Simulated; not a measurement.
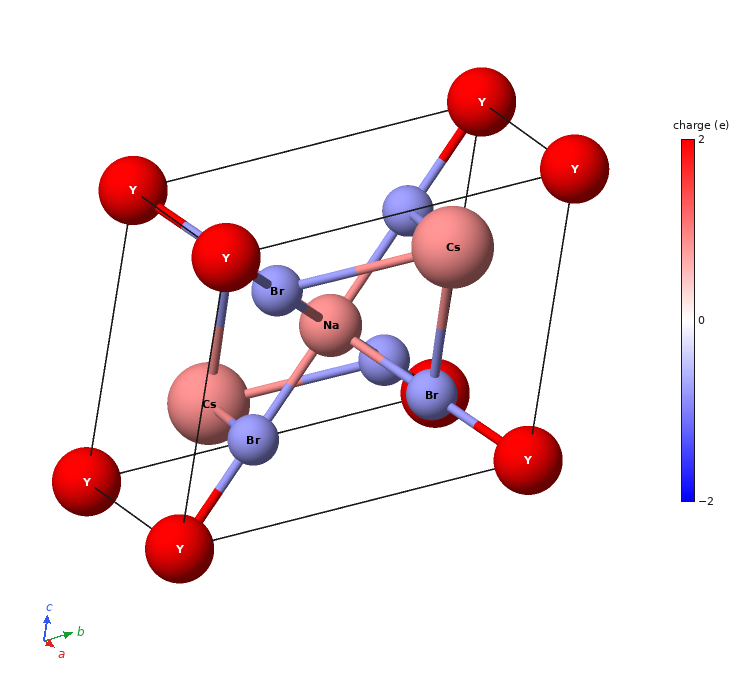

We look at a ball-and-stick model of the crystal slightly off an axis. The wireframe shows the simulation cell. The atoms of this Cs2NaYBr6 cell are coloured by their Bader charge.

Run with DFT, PAW plane waves, PBE and these settings: plane-wave cutoff 420 eV, a 4×4×4 k-point grid, Fermi-Dirac smearing of 0.1 eV, no spin polarisation.

### Who donates electrons here and who accepts them?

Most positive: Y; most negative: Br. Charges: about Cs +0.9 e; Na +0.9 e; Y +2.0 e; Br -0.8 e.

What is drawn is a generated cell, made by putting these elements into a known structure type (the compound may or may not exist in this form); it hasn't been relaxed. It was the input of a calculation with the program.

The run behind this (10 atoms in its input) took 79 s of wall time on one thread (processor not recorded). The program was a development build.
